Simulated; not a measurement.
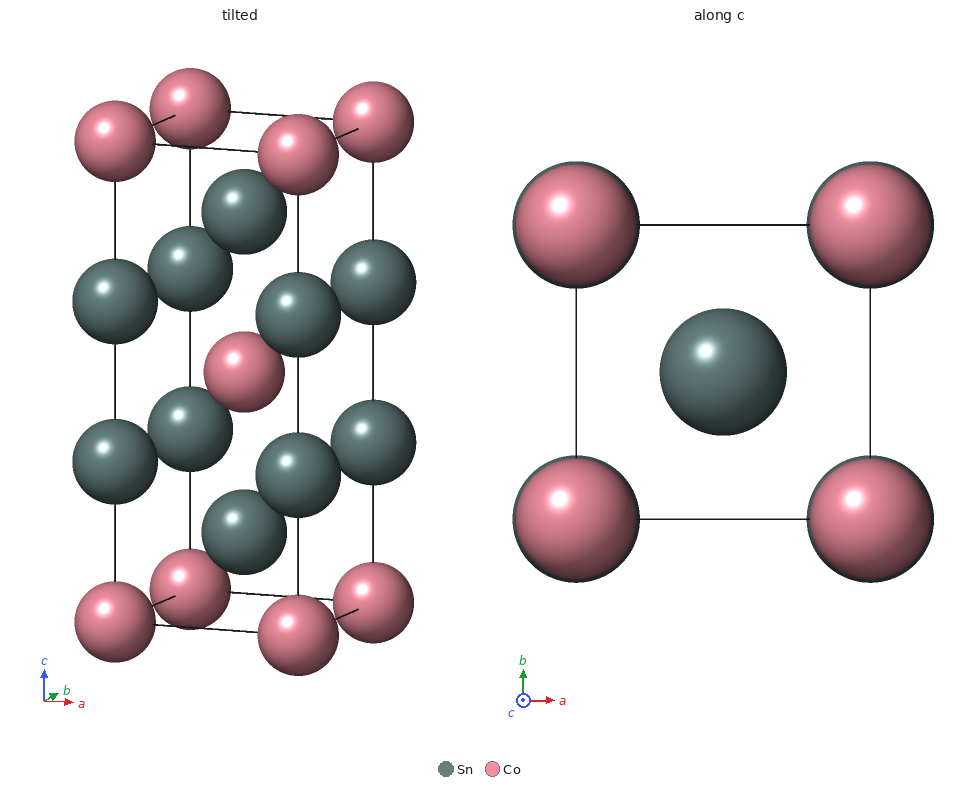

The image is a spheres-only drawing of a crystal, viewed slightly off an axis and along the c axis. Atoms at the boundary of the conventional unit cell (the box) are drawn once for each face, edge or corner they touch. Cell: a = 3.54 Å, b = 3.54 Å, c = 8.74 Å, α = 90.00°, β = 90.00°, γ = 90.00°.

About the cell: it is a generated cell, made by putting these elements into a known structure type (the compound may or may not exist in this form), and it is unrelaxed. It was run through an electronic-structure code as a DFT input.

Q: State composition, symmetry and coordination.

A: Chemical formula CoSn$_{2}$. It is body-centred tetragonal, space group I4/mmm (No. 139). Counting shared atoms by their share gives 2 Co, 4 Sn, or 6 atoms. Sn is coordinated by five Sn and five Co (about 2.9 Å to Sn, 2.9 Å to Co). Co bonds to ten Sn at about 2.9 Å.

Results below were computed with DFT, PAW plane waves, PBE+U, spin-orbit; the settings were a 420 eV plane-wave basis, k-points about 0.36 Å⁻¹ apart, Fermi-Dirac smearing of 0.1 eV, U_eff = 6.74 eV on Co d, spinor wavefunctions.

Q: Which atoms carry magnetic moments in this run, and how do they order?

A: The state reached is antiferromagnetic. Sizes: Co 1.8 μB; net moment 0.0 μB in the run's cell of 6 atoms.

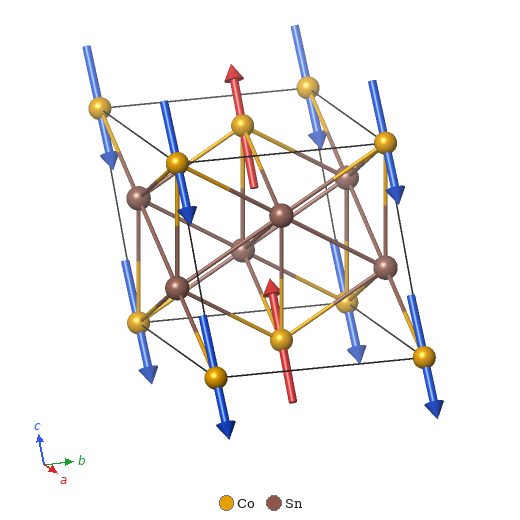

Site moments above 0.25 μB as arrows, small induced ones on non-metal atoms left out (red along the largest or up, blue against, purple across). The run's cell of 6 atoms is drawn in a reduced setting, so axes and origin can differ from the first picture.

Q: What is the electronic character?

A: A metal: bands cross the Fermi level.

Q: What net charge does each kind of atom have (Bader)?

A: Co +0.02 e; Sn -0.01 e.

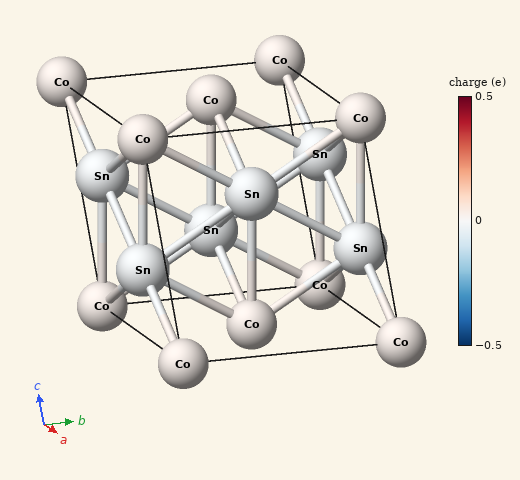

The atoms coloured by those charges. The run's cell of 6 atoms is drawn in a reduced setting, so axes and origin can differ from the first picture.

Q: Do the forces and the stress vanish for this geometry?

A: No. The largest force is 0.87 eV/Å, on Sn. The pressure is 23.4 GPa, so the cell would expand.

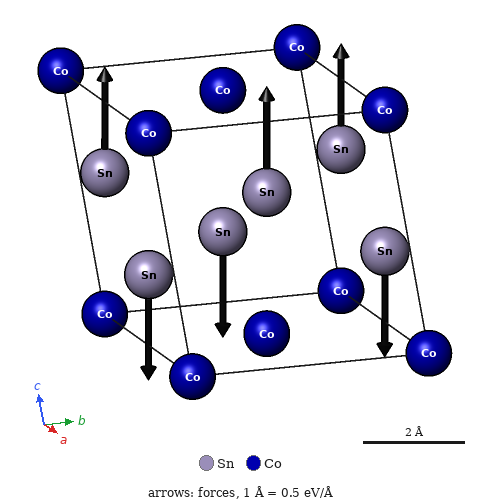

The forces as arrows. The run's cell of 6 atoms is drawn in a reduced setting, so axes and origin can differ from the first picture.

Time and hardware: the run behind this (6 atoms in its input) took 8.1 min (wall time) on 2 threads (processor not recorded). The program was a development build.
